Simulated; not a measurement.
## AlNi5: geometry relaxation (part 3 of 3)

AlNi5 (P-3m1, 6 atoms in the cell); DFT PBE, scalar-relativistic, plane waves, PAW, spin-polarised; cutoff 420 eV, 18×18×4 k-mesh, Gaussian smearing of 0.1 eV, collinear spins. The structure was made by a generator, so it may or may not be a known phase.

Geometry of the input (Å; fractional positions):
```
2.5656  0.0000  0.0000
-1.2828  2.2218  0.0000
0.0000  0.0000  11.9855
Al 0.0000  0.0000  0.0000
Ni 0.6667  0.3333  0.6657
Ni 0.3333  0.6667  0.8354
Ni 0.6667  0.3333  0.1646
Ni 0.3333  0.6667  0.3343
Ni 0.0000  0.0000  0.5000
```

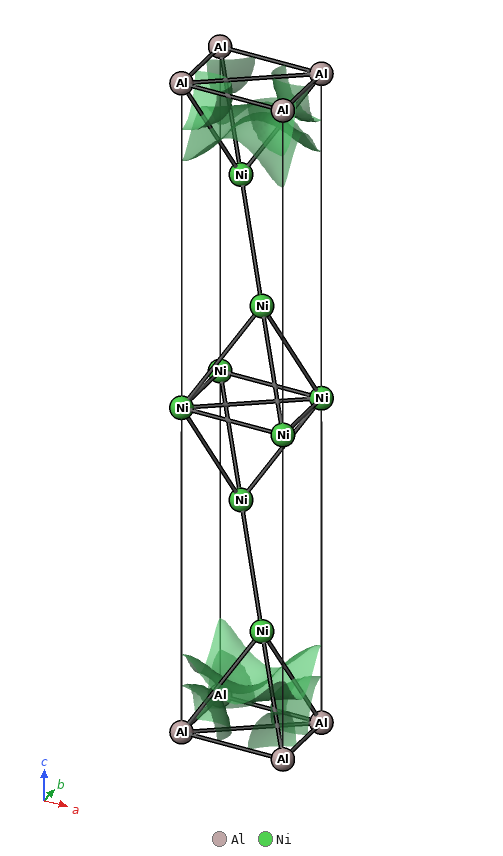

**Figure 1.** Isosurface of the electron localisation function at 0.45 (green), seen slightly off an axis. Only the valence region is drawn (cores and ρ < 0.01 e/Å³ removed). Sticks mark near contacts. The outline is the cell set on symmetry axes. Values along some short contacts: Al–Ni (2.46 Å): the ELF is about 0.40 at the midpoint, as expected for nearly free electrons, as in a simple metal. Ni–Ni (2.48 Å): the ELF is about 0.25 at the midpoint (no shared electron pair).

Results in brief

- outcome: converged
- space group (tolerance 0.01 Å): P-3m1 (164)
- electrons treated: 93
- free energy: −29736.6419 eV
- Fermi energy: 16.271 eV
- gap on the k-point mesh: none (metallic)
- net moment of the cell: −2.10 μB
- integrated absolute moment: 2.47 μB
- pressure: 0.01 GPa
- final volume: 68.42 Å³
- largest force (length of the vector) at the end: 0.001 eV/Å
- final cell: a = 2.570 Å, b = 2.570 Å, c = 11.962 Å, α = 90.00°, β = 90.00°, γ = 120.00°
- hardware: 4 threads of Arm Neoverse V2, 24 GiB of memory available, shared host
- wall time: 1.7 min (CPU time 6.9 min)
- peak memory: 1 GiB
